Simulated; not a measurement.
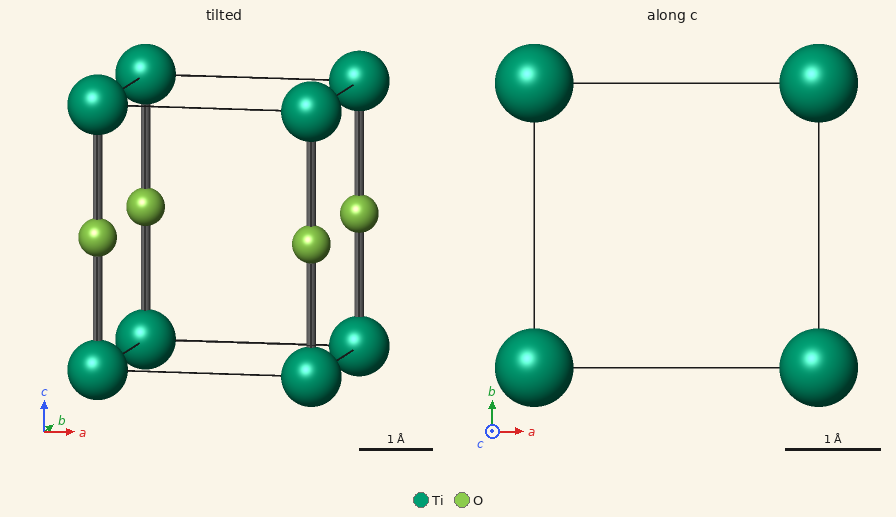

Structure drawing (ball-and-stick), viewed slightly off an axis and along the c axis. The lines enclose the conventional unit cell; boundary atoms appear with their images. Cell: a = 3.01 Å, b = 3.01 Å, c = 3.68 Å, α = 90.00°, β = 90.00°, γ = 90.00°.

The initial geometry was a random cell made by a generator, so it need not be a real form of the compound. Earlier steps of the study may have refined or changed the cell and positions. It was run through an electronic-structure code as a DFT input.

Describe the crystal.

Answer. This is TiO. The structure has P4/mmm (No. 123) symmetry and a primitive tetragonal lattice. There are 2 atoms in the cell: 1 Ti, 1 O. Ti bonds to two O in a linear arrangement at about 1.8 Å. The coordination shell of O holds two Ti in a linear arrangement at about 1.8 Å. Not all metal-metal contacts are counted. The bonds build TiO chains along [001].

Calculation details: DFT PBE, scalar-relativistic, plane waves, PAW; a cutoff energy of 420 eV, 18×18×16 k-mesh, Gaussian smearing of 0.1 eV, no spin polarisation.

Predict the gap.

Answer. A metal: bands cross the Fermi level.

List the Bader charges.

Answer. Ti +1.15 e; O -1.15 e.

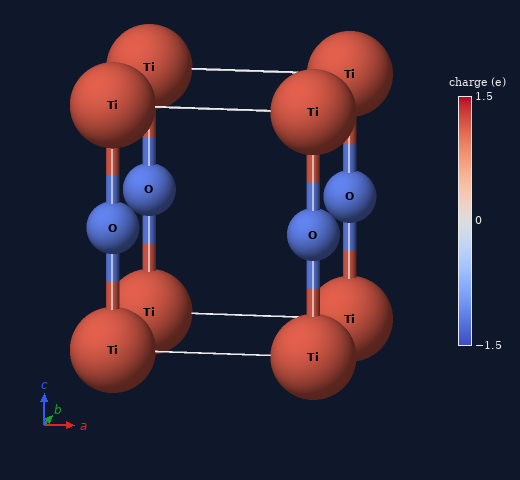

The atoms coloured by those charges. The run's cell of 2 atoms is drawn.

Can this geometry be taken as optimised?

Answer. Yes. All forces vanish to within 0.01 eV/Å. The pressure is 0.0 GPa, close to zero.

Timing: the PBE single point behind this (2 atoms in its input) needed 38 s of wall time on one thread of Arm Neoverse V2, with a peak memory of 0.54 GiB. Launch command: `dft run input.yaml --threads 1 --pin off --max-ram 2048MiB --backend cpu --events-out ev --progress --plain --runs-dir out`. The host was shared, so the time is rough. The program was a development build.
